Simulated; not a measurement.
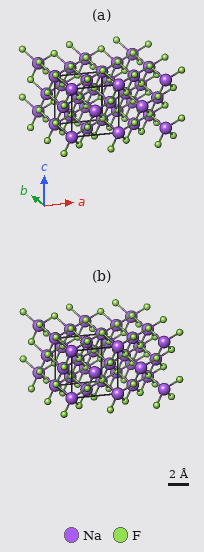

The structure of solid NaF (built on the zincblende type) before (top) and after (bottom) a relaxation, at one scale.

A ball-and-stick model of the conventional cell (4 times the calculation's cell), repeated 2 × 2 × 1 with one cell outlined, seen slightly off an axis. Lengths and directions refer to the drawn axes.

Level of theory: DFT, r2SCAN, plane waves, PAW. Set-up: plane-wave cutoff 500 eV; k-point mesh 8 × 8 × 8; occupations fermi dirac; smearing width 0.02 eV; no spin polarisation; cell and atoms relaxed; force threshold 0.005 eV/Å.

> What changed between the two?

No atom moves by more than 0.005 Å relative to the cell. The drawn cell changes as follows: a = b = c 5.154 → 5.063 Å (−1.8 %); the volume changes by −5.2 %. Near-neighbour distances that change, for instance: F–Na 2.232 → 2.192 Å. The space group stays F-43m (No. 216). After 3 accepted moves (4 points after the start) the energy has fallen by 5.1 meV per atom. All forces vanish by symmetry, so only the cell relaxes. The pressure goes from −1.76 to 0.02 GPa. The SCF was repeated once at an unchanged geometry on a basis and grid sized afresh for the cell, which shifted the energy by 0.4 meV per atom at most. The run took about 10 core-seconds on a shared host.
